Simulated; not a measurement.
Ir (Im-3m, No. 229): the geometry relaxed with the program, DFT, PBE, plane waves (420 eV) with PAW, scalar-relativistic; the starting structure was generated, so it need not be a known form of this composition.

```
Ir
1.0
     3.11240    0.00000    0.00000
     0.00000    3.11240    0.00000
     0.00000    0.00000    3.11240
Ir
2
Cartesian
  0.0000 0.0000 0.0000
  1.5562 1.5562 1.5562
```

What will a dark-field STEM-like image along [001] show? Simulated incoherent Z contrast: every atom adds Z^1.8 spread by a probe of 1.30 Å full width; channelling and multiple scattering are left out.

The columns repeat on a square net with a repeat of 2.20 Å (plane group p4mm). All columns are alike (Ir). The shortest distance between visible columns is 2.20 Å in projection. Along the beam the structure repeats every 3.11 Å (by the cell; the image doesn't show it).

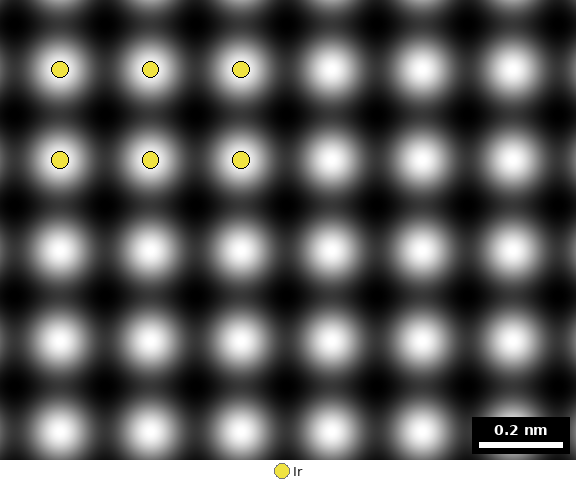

The simulated image, with the columns of the model marked in one corner.

Timing: a run of the PBE relaxation behind this took 6.9 s (wall time) on 2 threads of Intel Xeon Platinum 8488C (Sapphire Rapids), with a peak memory of 0.35 GiB. The host was shared, and the program was a development build.
